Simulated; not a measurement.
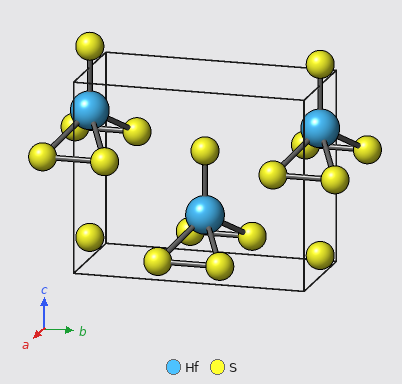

Structure drawing (ball-and-stick), viewed slightly off an axis. Atoms at the boundary of the conventional unit cell (the box) are drawn once for each face, edge or corner they touch. Some atoms of the next cells are drawn as well. Cell: a = 3.94 Å, b = 8.15 Å, c = 6.74 Å, α = 90.00°, β = 90.00°, γ = 90.00°.

Its origin is a random cell made by a generator, so it need not be a real form of the compound. Earlier steps of the study may have refined or changed the cell and positions. It was run through an electronic-structure code as a DFT input.

### Caption:

The material is HfS₃. Its lattice is base-centred orthorhombic, its space group Amm2 (No. 38). The cell has 8 atoms, namely 2 Hf, 6 S. Each Hf has five S at about 2.3 to 2.6 Å. S takes two kinds of site: 4d with two Hf and one S in a trigonal pyramidal arrangement (about 2.6 Å to Hf, 2.2 Å to S); 2b with one Hf at about 2.3 Å. The bonds build HfS3 chains along [100].

All computed values are from the program, DFT PBE, scalar-relativistic, plane waves, PAW. Settings: an energy cutoff of 420 eV, k-points about 0.20 Å⁻¹ apart, Gaussian smearing of 0.02 eV, no spin polarisation.

### What is the electronic character?

A semiconductor at this level, with a gap of 1.40 eV, indirect.

### What charge does Bader's analysis assign to each element?

Hf +2.04 e; S -0.91 to -0.57 e.

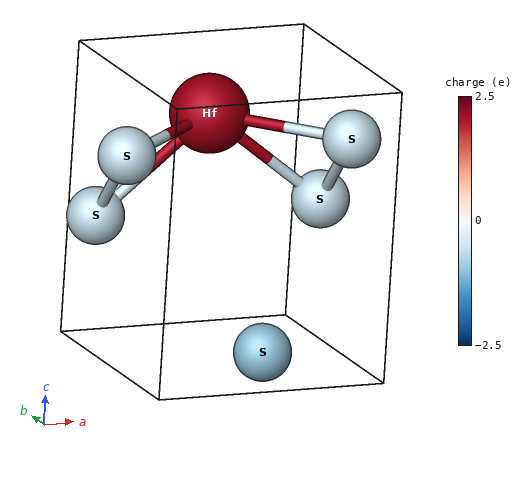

The atoms coloured by those charges. The run's cell of 4 atoms is drawn, so axes and origin can differ from the first picture.

### Is the structure in equilibrium?

Yes. All forces vanish to within 0.01 eV/Å. The pressure is 0.0 GPa, close to zero.

The PBE single point behind this (4 atoms in its input) took 56 s of wall time on one thread of AMD EPYC 9R45 (Zen 5), with a peak memory of 0.67 GiB. The command was `dft run input.yaml --threads 1 --pin off --max-ram 2560MiB --backend cpu --events-out ev --progress --plain --runs-dir out`. The host was shared, so the time is rough. The program was a development build.
